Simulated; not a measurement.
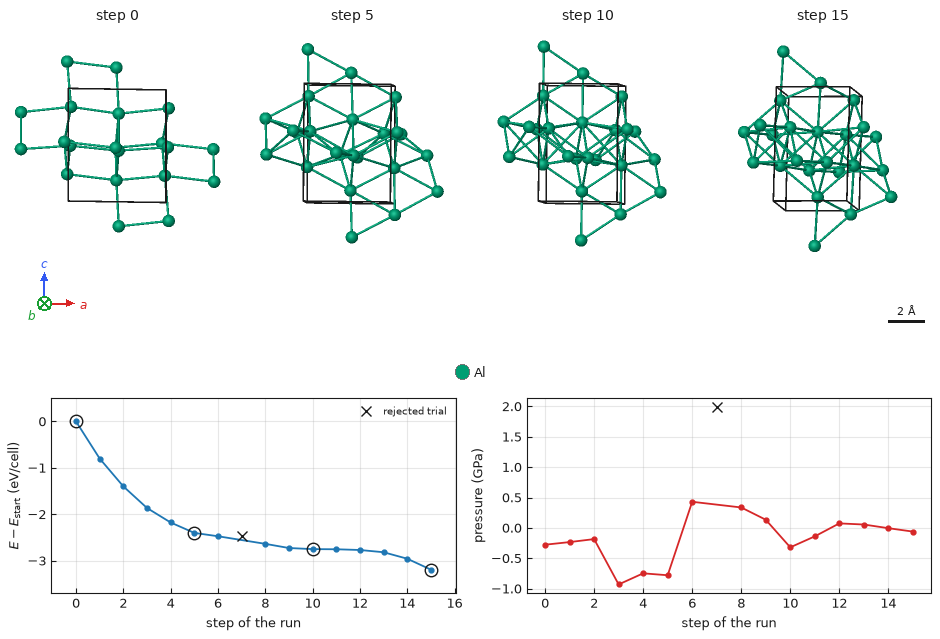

Frames of a relaxation of solid Al (a generated structure, set up in P1) (coarse preliminary run), marked on the history of the run. Style: ball-and-stick. Shown: the cell of the calculation, along the b axis.

Method: DFT PBE, scalar-relativistic, plane waves, PAW.

Input
```yaml
crystal:
  lattice:
    - [0.2154161557, -0.0395932335, 5.5394118985]
    - [6.4533613095, 0.0634264227, 0.2531970004]
    - [0.0634264227, 6.3715154535, -0.0465373079]
  atoms:
    - { symbol: Al, position: [0.0190565004, 0.1879028501, 0.4913511477] }
    - { symbol: Al, position: [0.5145557994, 0.2040051034, 0.4545815708] }
    - { symbol: Al, position: [-0.0409141847, 0.7989793394, 0.5247126226] }
    - { symbol: Al, position: [0.4844216695, 0.765844941, 0.4800057055] }
    - { symbol: Al, position: [-0.0120656548, 0.492555667, 0.2383591635] }
    - { symbol: Al, position: [0.4916550721, 0.5035288404, 0.1915246506] }
    - { symbol: Al, position: [0.0271626222, 0.5085329244, 0.8368575184] }
    - { symbol: Al, position: [0.5161281759, 0.5386503343, 0.7826076209] }
basis:
  ecutwfc: 420
kpoints:
  mp_grid: { grid: [4, 4, 4] }
hamiltonian:
  xc: pbe
scf:
  occupations: { method: gaussian, width: 0.2 }
  lower_state_search: "off"
output:
  forces: true
  stress: true
  eigenvalues: true
relax:
  adjacent_minimum: "off"
  f_tol: 0.025
  max_steps: 60
  cell: { stress_tol: 0.25 }
```

Command:
```bash
dft run input.yaml --threads 1 --pin off --max-ram 2560MiB --backend cpu --events-out ev --progress --plain --runs-dir out
```

> Describe the path.

The run was cut off at its time limit before the relaxation converged, so the last structure is only a point on the way. Over 14 accepted moves (15 points after the start) the energy falls by 3.192 eV per cell of the calculation. Largest force component: 1.4 eV/Å at the start, 0.58 eV/Å at the end. Pressure: −0.28 GPa at the start and −0.06 GPa at the end. The line search rejected the trial step at point 7 of the run, counted from 0. The atom that moves furthest relative to the cell is Al1 (1.28 Å along [1 0 1]). The volume changes by −31.0 %, with a 5.544 → 4.277 Å (−22.8 %), b 6.459 → 6.126 Å (−5.2 %), c 6.372 → 6.473 Å (+1.6 %), α 88.9° → 98.8°, β 90.8° → 89.3°, γ 85.5° → 69.9°. Among the contacts that change: Al2–Al4 5.876 → 2.750 Å, Al1–Al3 5.605 → 2.756 Å, Al5–Al8 4.537 → 2.928 Å, Al5–Al8 (another image) 4.374 → 2.817 Å. Bond angles that change, for instance: Al1–Al2–Al1 169.5° → 94.2°, Al3–Al4–Al3 165.2° → 93.1°, Al5–Al6–Al5 167.4° → 99.5°. The space group stays P1 (No. 1). From step 0 to 5: Al1 moves most (0.74 Å), volume −15.5 %, energy −2.401 eV per cell of the calculation. From step 5 to 10: Al4 moves most (0.25 Å), volume −5.9 %, energy −0.349 eV per cell of the calculation. From step 10 to 15: Al6 moves most (0.52 Å), volume −13.2 %, energy −0.442 eV per cell of the calculation.

```json
{"step": "0", "E − E(0), meV/atom": "0.00", "largest force component, eV/Å": "1.3975", "pressure, GPa": "-0.28", "volume, Å³/atom": "28.423", "note": ""}
{"step": "1", "E − E(0), meV/atom": "-99.90", "largest force component, eV/Å": "0.6440", "pressure, GPa": "-0.23", "volume, Å³/atom": "27.196", "note": ""}
{"step": "2", "E − E(0), meV/atom": "-174.79", "largest force component, eV/Å": "0.6112", "pressure, GPa": "-0.18", "volume, Å³/atom": "26.202", "note": ""}
{"step": "3", "E − E(0), meV/atom": "-232.97", "largest force component, eV/Å": "0.2928", "pressure, GPa": "-0.93", "volume, Å³/atom": "25.692", "note": ""}
{"step": "4", "E − E(0), meV/atom": "-272.09", "largest force component, eV/Å": "0.3182", "pressure, GPa": "-0.75", "volume, Å³/atom": "24.766", "note": ""}
{"step": "5", "E − E(0), meV/atom": "-300.09", "largest force component, eV/Å": "0.1403", "pressure, GPa": "-0.78", "volume, Å³/atom": "24.018", "note": ""}
{"step": "6", "E − E(0), meV/atom": "-309.12", "largest force component, eV/Å": "0.8636", "pressure, GPa": "0.43", "volume, Å³/atom": "22.849", "note": ""}
{"step": "7", "E − E(0), meV/atom": "-307.62", "largest force component, eV/Å": "0.9979", "pressure, GPa": "2.00", "volume, Å³/atom": "22.385", "note": "rejected"}
{"step": "8", "E − E(0), meV/atom": "-329.57", "largest force component, eV/Å": "0.6198", "pressure, GPa": "0.34", "volume, Å³/atom": "22.731", "note": ""}
{"step": "9", "E − E(0), meV/atom": "-340.82", "largest force component, eV/Å": "0.1100", "pressure, GPa": "0.13", "volume, Å³/atom": "22.848", "note": ""}
{"step": "10", "E − E(0), meV/atom": "-343.77", "largest force component, eV/Å": "0.0790", "pressure, GPa": "-0.32", "volume, Å³/atom": "22.601", "note": ""}
{"step": "11", "E − E(0), meV/atom": "-344.17", "largest force component, eV/Å": "0.0706", "pressure, GPa": "-0.14", "volume, Å³/atom": "21.978", "note": ""}
{"step": "12", "E − E(0), meV/atom": "-346.15", "largest force component, eV/Å": "0.0453", "pressure, GPa": "0.07", "volume, Å³/atom": "21.950", "note": ""}
{"step": "13", "E − E(0), meV/atom": "-352.15", "largest force component, eV/Å": "0.1003", "pressure, GPa": "0.06", "volume, Å³/atom": "21.349", "note": ""}
{"step": "14", "E − E(0), meV/atom": "-369.61", "largest force component, eV/Å": "0.3257", "pressure, GPa": "0.00", "volume, Å³/atom": "20.498", "note": ""}
{"step": "15", "E − E(0), meV/atom": "-399.00", "largest force component, eV/Å": "0.5775", "pressure, GPa": "-0.06", "volume, Å³/atom": "19.625", "note": ""}
```

Run time: the PBE cell relaxation behind this (8 atoms in its input) was stopped at its time limit after 3.6 min of wall time on one thread of Intel Xeon Platinum 8259CL (Skylake/Cascade Lake), with a peak memory of 0.55 GiB. The host was shared, and the program was a development build.
